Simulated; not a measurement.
Lu12H: several calculations on one system

Part 1: Relaxation

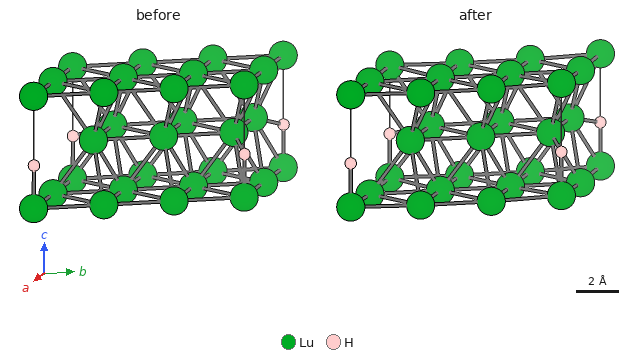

The structure of a defect cell of composition Lu12H before (left) and after (right) a relaxation, at one scale.

The picture is a ball-and-stick view of the cell of the calculation, seen slightly off an axis.

It is an interstitial H in hcp Lu. The run prepares the start of a later molecular dynamics calculation, from a guessed geometry.

These are results of DFT PBE, scalar-relativistic, plane waves, PAW, not measurements.

The input:
```yaml
crystal:
  lattice:
    - [7.02, 0.0, 0.0]
    - [-5.265, 9.119248, 0.0]
    - [0.0, 0.0, 5.56335]
  atoms:
    - { symbol: Lu, position: [0.0, 0.0, 0.0] }
    - { symbol: Lu, position: [0.1666667, 0.2222222, 0.5] }
    - { symbol: Lu, position: [0.0, 0.3333333, 0.0] }
    - { symbol: Lu, position: [0.1666667, 0.5555556, 0.5] }
    - { symbol: Lu, position: [0.0, 0.6666667, 0.0] }
    - { symbol: Lu, position: [0.1666667, 0.8888889, 0.5] }
    - { symbol: Lu, position: [0.5, 0.0, 0.0] }
    - { symbol: Lu, position: [0.6666667, 0.2222222, 0.5] }
    - { symbol: Lu, position: [0.5, 0.3333333, 0.0] }
    - { symbol: Lu, position: [0.6666667, 0.5555556, 0.5] }
    - { symbol: Lu, position: [0.5, 0.6666667, 0.0] }
    - { symbol: Lu, position: [0.6666667, 0.8888889, 0.5] }
    - { symbol: H, position: [-0.0013765, 0.001404, 0.3819075] }
basis:
  ecutwfc: 420.0
kpoints:
  mp_grid: { grid: [2, 2, 3] }
hamiltonian:
  xc: pbe
scf:
  occupations: { method: fermi_dirac, width: 0.15 }
  lower_state_search: "off"
relax:
  f_tol: 0.08
  max_steps: 25
  adjacent_minimum: "off"
```

Run as
```bash
dft run input.yaml --threads 4 --pin off --max-ram 10240MiB --backend cpu --events-out ev --progress --plain --runs-dir out
```

Question: Summarise the run.

Answer: Over 2 accepted moves (3 points after the start) the energy falls by 32.4 meV per cell of the calculation. Largest force component: 0.33 eV/Å at the start, 0.028 eV/Å at the end. The line search rejected the trial step at point 1 of the run, counted from 0. The largest move is that of H13, 0.12 Å roughly along +c. By element the largest moves are H 0.12 Å, Lu 0.08 Å. The cell stays as it was. Near-neighbour distances that change, for instance: Lu1–Lu12 3.442 → 3.533 Å, Lu1–Lu6 3.442 → 3.525 Å, Lu1–Lu2 3.442 → 3.380 Å, Lu1–Lu12 (another image) 3.442 → 3.385 Å. Among the angles between lasting bonds that change: Lu1–H13–Lu2 108.4° → 104.2°, Lu1–H13–Lu12 108.3° → 104.7°, Lu2–H13–Lu6 110.6° → 113.9°.

Limits of the set-up: the k-point mesh may be coarse for a cell with partly filled bands; the periodic images lie only 5.6 Å apart, so the values are limited by the cell's size.

Part 2: Dynamics

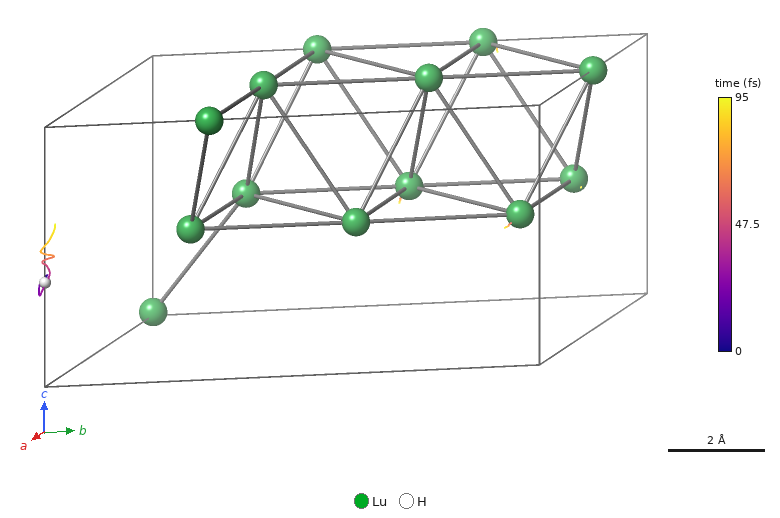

First-principles dynamics of Lu with an interstitial H (13 atoms in the cell), 95 fs long. Lines trace each atom's path, coloured by time; spheres stand at the starting positions. Seen slightly off an axis in the simulation cell.

These are results of an electronic-structure code, DFT PBE, scalar-relativistic, plane waves, PAW, not measurements. Set-up: plane-wave cutoff 420 eV; k-point mesh 2 × 2 × 3; Fermi-Dirac smearing 0.15 eV; Langevin thermostat (NVT); set temperature 1500 K; time step 0.5 fs; friction 0.005 per fs.

Input
```yaml
crystal:
  lattice:
    - [7.02, 0.0, 0.0]
    - [-5.265, 9.119248, 0.0]
    - [0.0, 0.0, 5.56335]
  atoms:
    - { symbol: Lu, position: [0.00078538, 0.001073, 0.0138597] }
    - { symbol: Lu, position: [0.16917679, 0.22556854, 0.49720938] }
    - { symbol: Lu, position: [0.00014662, 0.3324967, -0.0030863] }
    - { symbol: Lu, position: [0.16351018, 0.55397667, 0.49686732] }
    - { symbol: Lu, position: [0.00144896, 0.66818246, -0.00318372] }
    - { symbol: Lu, position: [0.16744979, 0.88787911, 0.49787451] }
    - { symbol: Lu, position: [0.49950107, -0.00081129, -0.00346406] }
    - { symbol: Lu, position: [0.6657145, 0.22164946, 0.49661344] }
    - { symbol: Lu, position: [0.49978999, 0.33319989, -0.0032863] }
    - { symbol: Lu, position: [0.66855857, 0.55661799, 0.49650444] }
    - { symbol: Lu, position: [0.50038936, 0.66715852, -0.00383975] }
    - { symbol: Lu, position: [0.66265436, 0.8873035, 0.49736549] }
    - { symbol: H, position: [-0.00050188, 0.00044285, 0.40247334] }
basis:
  ecutwfc: 420.0
kpoints:
  mp_grid: { grid: [2, 2, 3] }
hamiltonian:
  xc: pbe
scf:
  occupations: { method: fermi_dirac, width: 0.15 }
  lower_state_search: "off"
md:
  timestep: 0.5
  n_steps: 190
  ensemble: nvt_langevin
  temperature: 1500.0
  initial_velocities: maxwell_boltzmann
  seed: 735825
  friction: 0.005
```

Command:
```bash
dft run input.yaml --threads 4 --pin off --max-ram 10240MiB --backend cpu --events-out ev --progress --plain --runs-dir out
```

What do the traces tell about the motion?

Answer. Root-mean-square distances from the starting positions over the second half, with the common drift of all atoms taken out: H 0.74 Å, Lu 0.27 Å. The run lasts only 95 fs, too short to tell vibration from diffusion. The mean temperature in the second half is 730 K (standard deviation 100 K). That is still far from the set 1500 K: the thermostat hasn't settled it within this run. The temperature is still falling (1180 K in the second quarter, 695 K in the last), so the run isn't equilibrated. The potential energy still changes at the end, so equilibrium isn't shown. The potential energy in the second half lies on average 155 meV per atom above the first frame.

Limits of the set-up: the k-point mesh may be coarse for a cell with partly filled bands; the periodic images lie only 5.6 Å apart, so the values are limited by the cell's size.

Part 3: Dynamics

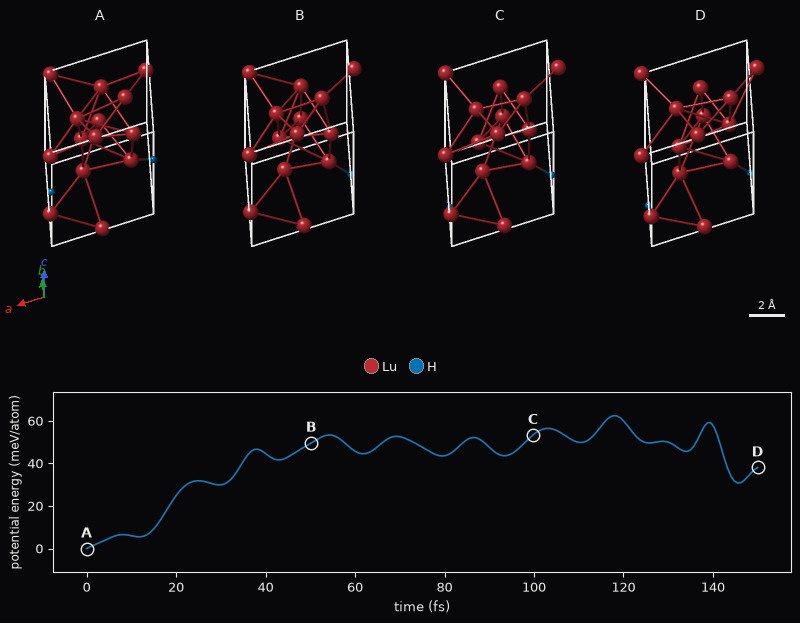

First-principles dynamics of Lu with an interstitial H (13 atoms in the cell), 150 fs long. It starts from the last geometry of an earlier run, with fresh velocities. Frames (A at 0 fs, B at 50 fs, C at 100 fs, D at 150 fs) and the history of the run. Style: ball-and-stick. Shown: the simulation cell, from a free direction. Bonds to atoms that aren't drawn are left out.

These are results of DFT PBE, scalar-relativistic, plane waves, PAW, not measurements. Set-up: plane-wave cutoff 420 eV; k-point mesh 2 × 2 × 3; Fermi-Dirac smearing 0.15 eV; Nosé-Hoover thermostat (NVT); set temperature 2100 K; time step 0.75 fs; thermostat time 200.0 fs.

> Describe the run.

The mean temperature in the second half is 1761 K (standard deviation 75 K). The potential energy in the second half lies on average 49.3 meV per atom above the first frame. Root-mean-square distances from the starting positions over the second half, with the common drift of all atoms taken out: H 0.88 Å, Lu 0.47 Å. The run lasts only 150 fs, too short to tell vibration from diffusion.

Limits of the set-up: the k-point mesh may be coarse for a cell with partly filled bands; the periodic images lie only 5.6 Å apart, so the values are limited by the cell's size.

Wall time of the runs with 13 atoms in the input: PBE relaxation, 41 s; PBE dynamics run (2 runs), 25 to 26 min each. They ran on 4 threads of Intel Xeon Platinum 8488C (Sapphire Rapids). The times give a sense of scale, and aren't a controlled comparison. The hosts were shared with other jobs. The program was a development build.
